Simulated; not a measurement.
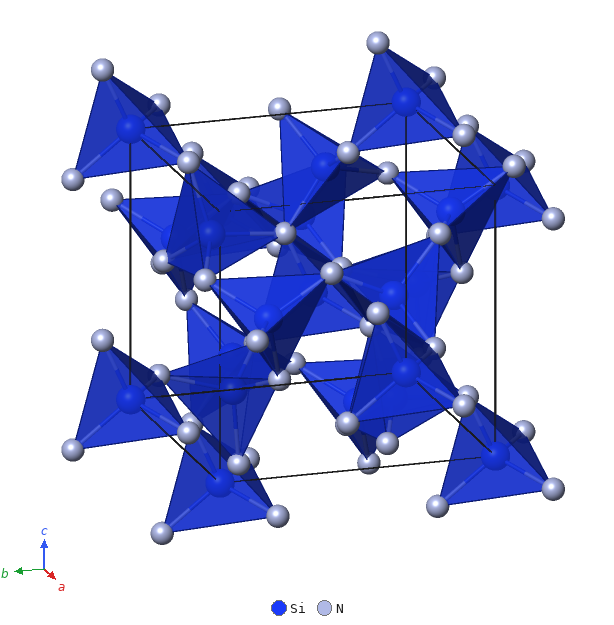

We look at a polyhedral model of the crystal from a general direction. The conventional unit cell is outlined; an atom on or near a face, edge or corner is repeated at each equivalent position. Some neighbours outside the box are added. Cell: a = 6.475 Å, b = 6.475 Å, c = 6.345 Å, α = 90.00°, β = 90.00°, γ = 90.00°.

Caption:

The structure is one of Si₃N₄. The structure has I-42d (No. 122) symmetry and a body-centred tetragonal lattice. Counting shared atoms by their share gives 12 Si, 16 N, or 28 atoms. The polyhedra are SiN4 tetrahedra; they share corners. Si is linked to four N in a tetrahedral arrangement at about 1.7 Å. About every N there are three Si in a trigonal planar arrangement at about 1.7 Å. The bonds build a three-dimensional framework.

The structure comes from a structure as deposited in the Crystallography Open Database. The cell was then strained or its atoms displaced on purpose. The atoms were relaxed in a fixed cell with the program, DFT, PBE, plane-wave PAW, scalar-relativistic, frozen cores.

At this level of theory the cell isn't at rest (compressed, at 7 GPa), so its distances can differ from those at equilibrium, the more so the softer the solid.

Cost: the run behind this (14 atoms in its input) took 11 s on 4 threads of Intel Xeon Platinum 8488C (Sapphire Rapids), with a peak memory of 0.63 GiB. Command: `dft run input.yaml --threads 4 --pin off --max-ram 8192MiB --backend cpu --events-out ev --progress --plain --runs-dir out`. The host was shared, so the time is rough. The program was a development build.
